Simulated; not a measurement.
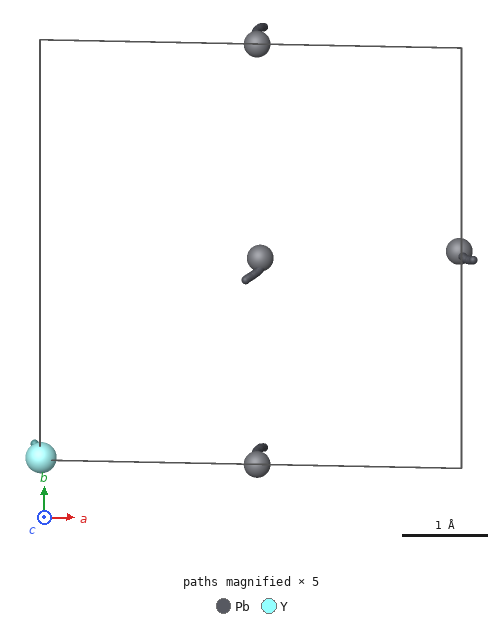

First-principles dynamics of a 4-atom cell of YPb3, 40 fs long. Dots mark each atom's position at evenly spaced times, in the colour of its element; spheres stand at the starting positions. The excursions are magnified 5 times. Seen along the c axis in the simulation cell.

Level of theory: DFT, PAW plane waves, PBEsol. Run with plane-wave cutoff 420 eV; k-point mesh 3 × 3 × 3; Fermi-Dirac smearing 0.05 eV; Langevin thermostat (NVT); set temperature 300 K; time step 1 fs.

Input file:
```yaml
crystal:
  lattice:
    - [4.966164, -0.049515, 0.095543]
    - [-0.049515, 4.94896, -0.035087]
    - [0.095543, -0.035087, 4.830062]
  atoms:
    - { symbol: Pb, position: [0.994678, 0.516205, 0.494058] }
    - { symbol: Pb, position: [0.515023, 0.999835, 0.507706] }
    - { symbol: Pb, position: [0.522491, 0.490885, 0.005709] }
    - { symbol: "Y", position: [0.002497, 0.005815, 0.974115] }
kpoints:
  mp_grid: { grid: [3, 3, 3] }
magnetization:
  spin_polarized: false
scf:
  occupations: { method: fermi_dirac, width: 0.05 }
hamiltonian:
  pseudopotentials: { kind: paw }
  xc: pbesol
basis:
  ecutwfc: 420
md:
  timestep: 1.0
  n_steps: 40
  ensemble: nvt_langevin
  temperature: 300.0
  initial_velocities: maxwell_boltzmann
  seed: 248257
```

Launched with:
```bash
dft run input.yaml --threads 2 --pin off --max-ram 2560MiB --backend cpu --events-out ev --progress --plain --runs-dir out
```

Question: What do the traces tell about the motion?

Answer: In the second half of the run the atoms are, in the root-mean-square, this far from where they began (common drift taken out): Pb 0.06 Å, Y 0.03 Å. The run lasts only 40 fs, too short to tell vibration from diffusion.

Limits of the set-up: the k-point mesh may be coarse for a cell with partly filled bands.

The run took roughly 4 core-minutes on a shared host.
